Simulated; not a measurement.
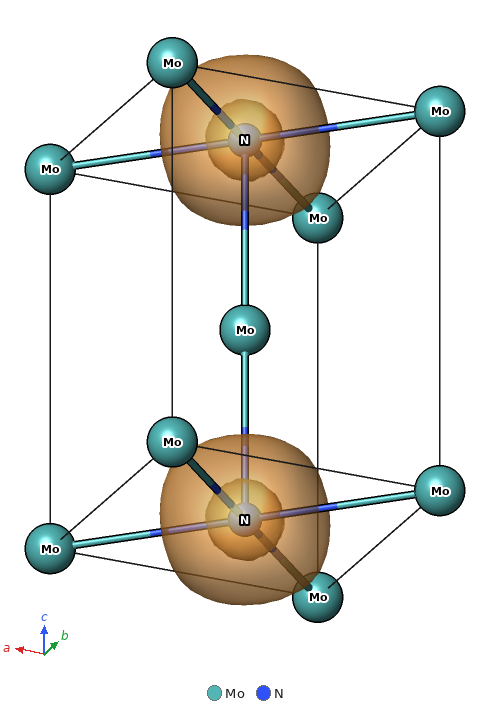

The picture shows: Mo₂N. Isosurface of the electron localisation function at 0.6 (orange), seen at an oblique angle. Only the valence region is drawn (cores and ρ < 0.01 e/Å³ removed). Sticks mark near contacts.

Space group P4/mmm; a structure generated by program, which may or may not match a known phase; changed on purpose from its base cell (volume × 0.91, shape and atoms relaxed); computed pressure about 35 GPa in this cell; computed without spin polarisation.

Level of theory: DFT PBE, scalar-relativistic, plane waves, PAW.

```xyz
3
Lattice="2.8795 0.0000 0.0000 0.0000 2.8795 0.0000 0.0000 0.0000 4.0506" Properties=species:S:1:pos:R:3 pbc="T T T"
Mo    0.0000    0.0000    0.0000
Mo    1.4398    1.4398    2.0253
N     1.4398    1.4398    0.0000
```

> Identify the bonds, lone pairs and shells in this picture.

At this value the surface marks out one region wrapped around N (its valence shell), counted in one cell of 3 atoms. Regions shared between cells count once. Profiles from the grid: Mo–N (2.03 Å): the ELF peaks at about 0.80 in the valence shell of N, 0.6 Å from its nucleus, and drops to about 0.20 between the two atoms.

> Does the calculation make it a metal, or give it a gap?

It has no gap at the Fermi level in this calculation; for some compounds with open d or f shells that is a failure of the functional, or of the magnetic order tried, and not a property.

Cost: the PBE fixed-volume relaxation behind this (3 atoms in its input) took 37 s (wall time) on one thread of Arm Neoverse V2, with a peak memory of 0.47 GiB. Launch command: `dft run input.yaml --threads 1 --pin off --max-ram 3072MiB --backend cpu --events-out ev --progress --plain --runs-dir out`. The host was shared, and the program was a development build.
